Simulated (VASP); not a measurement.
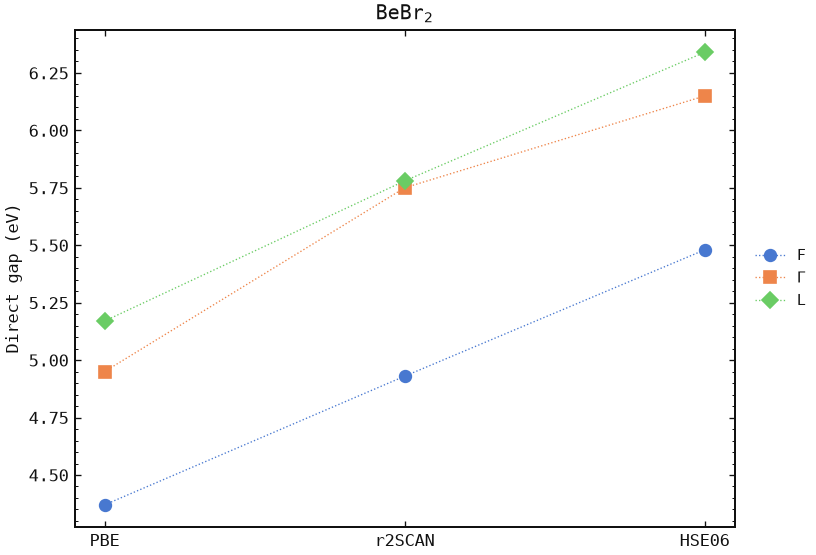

Direct gap at each named k point, by several methods on one cell of BeBr$_{2}$, space group R-3m (No. 166), 3 atoms in the primitive cell; a = 3.486 Å, c = 18.339 Å (hexagonal axes). All runs are without spin-orbit coupling and carry no moments. In reduced coordinates of the cell that was run, F is (0.5, 0.5, 0) and L is (0.5, 0, 0). The smallest gap is indirect or lies off these points.

### Does HSE06 open these direct gaps by one amount over PBE?

The shifts are +1.11 eV at F, +1.20 eV at Γ and +1.17 eV at L, and at points that aren't plotted +1.22 eV (Z): over the named points that both runs hold, a spread of 0.11 eV on a mean of 1.18 eV, so one shift describes them well.

### How do the methods rank at F?

From low to high: PBE 4.37, r2SCAN 4.93, HSE06 5.48 eV.

| method | program | F (eV) | Γ (eV) | L (eV) |
| --- | --- | --- | --- | --- |
| PBE | VASP | 4.37 | 4.95 | 5.17 |
| r2SCAN | VASP | 4.93 | 5.75 | 5.78 |
| HSE06 | VASP | 5.48 | 6.15 | 6.34 |

Settings. PBE: VASP PAW PBE potentials, release 64 (Be, Br), 6×6×6 k mesh, 520 eV cutoff, Gaussian smearing of 0.01 eV (VASP). r2SCAN: VASP PAW PBE potentials, release 64 (Be, Br), 6×6×6 k mesh, 520 eV cutoff, Gaussian smearing of 0.01 eV (VASP). HSE06: VASP PAW PBE potentials, release 64 (Be, Br), 4×4×4 k mesh, 520 eV cutoff, Gaussian smearing of 0.01 eV (VASP 6.6.1).

Spin-orbit coupling is left out, which matters for Br. The cell was built by a generator and needn't be a form met in nature. LDA, GGA and most meta-GGA functionals understate gaps. r2SCAN and HSE06: the PAW data sets were made with another functional. HSE06: the k mesh is coarse, so the values aren't converged, least of all with exact exchange. Over all k points computed the smallest gap is 3.97 eV in PBE, 4.52 eV in r2SCAN and 5.17 eV in HSE06, from the valence top at a point off the named ones to the conduction bottom at F. In reduced coordinates of the cell that was run, Z is (0.5, 0.5, 0.5).

Wall-clock times with 3 atoms in the input: PBE single point, 45 s; r2SCAN single point, 3.4 min; HSE06 single point, 22 min. They ran on one MPI rank of AMD EPYC 9R45 (Zen 5). Launch command: `mpirun -np 1 vasp_std > vasp.out`. This isn't a like-for-like benchmark. The hosts were shared with other jobs, which can slow a run.
